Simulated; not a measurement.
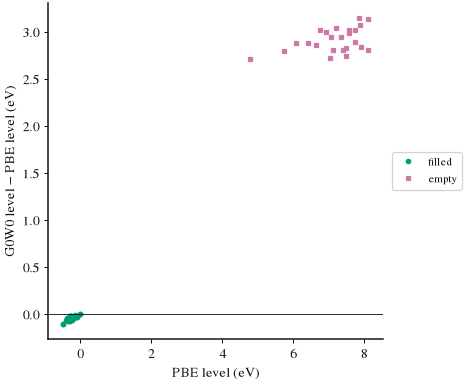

Change of each level from PBE to G0W0 against its PBE energy, both sets counted from their own valence top.

System: KNaCl₂ (ordered alloy on rocksalt lattice), space group P4/mmm (No. 123), 4 atoms in the cell, relaxed with r2SCAN; a = 4.254 Å, c = 6.012 Å (tetragonal axes). Starting point: PBE, built-in PAW set, no spin polarisation, no spin-orbit coupling, 4×4×2 k mesh, 420 eV cutoff, fixed occupations. Many-body step: G0W0 with empty bands 324, screening cutoff 120 eV and frequency treatment contour deformation.

Q: By how much does the gap open?

A: Over the k points that were corrected, the smallest gap goes from 4.77 eV in PBE (direct at Γ) to 7.48 eV in G0W0 (direct at Γ), a change of +2.71 eV (+57 %).

Q: What are the quasiparticle weights at the band edges?

A: The quasiparticle weight (renormalisation factor) lies between 0.79 and 0.86 for the top filled and first empty levels.

Q: Is the correction a rigid shift of the empty levels?

A: Counted from the valence top, the lowest empty level moves by +2.71 eV at Γ, +2.88 eV at Z and +3.02 eV at M; over the 12 points that were corrected the shifts run from +2.71 to +3.14 eV: a spread of 0.43 eV on a mean of 2.89 eV, so one scissor shift describes this level only roughly. The top filled level also moves against the valence top, by −0.10 eV at A.

| k point | PBE direct gap (eV) | G0W0 direct gap (eV) |
| --- | --- | --- |
| Γ | 4.77 | 7.48 |
| Z | 6.18 | 9.10 |
| M | 6.98 | 10.06 |

The k mesh is coarse (spacing up to 0.52 Å⁻¹), so the values aren't converged. The cell was built by a generator and needn't be a form met in nature. Bands, cutoffs and mesh are finite, so these values aren't at the basis limit.

Timing: the run behind this (4 atoms in its input) needed 1.8 min of wall time on 2 threads of Intel Xeon Platinum 8488C (Sapphire Rapids). Launch command: `dft run input.yaml --threads 2 --pin off --max-ram 2211MiB --backend cpu --events-out ev --progress --plain --runs-dir out`. The host was shared, and the program was a development build.
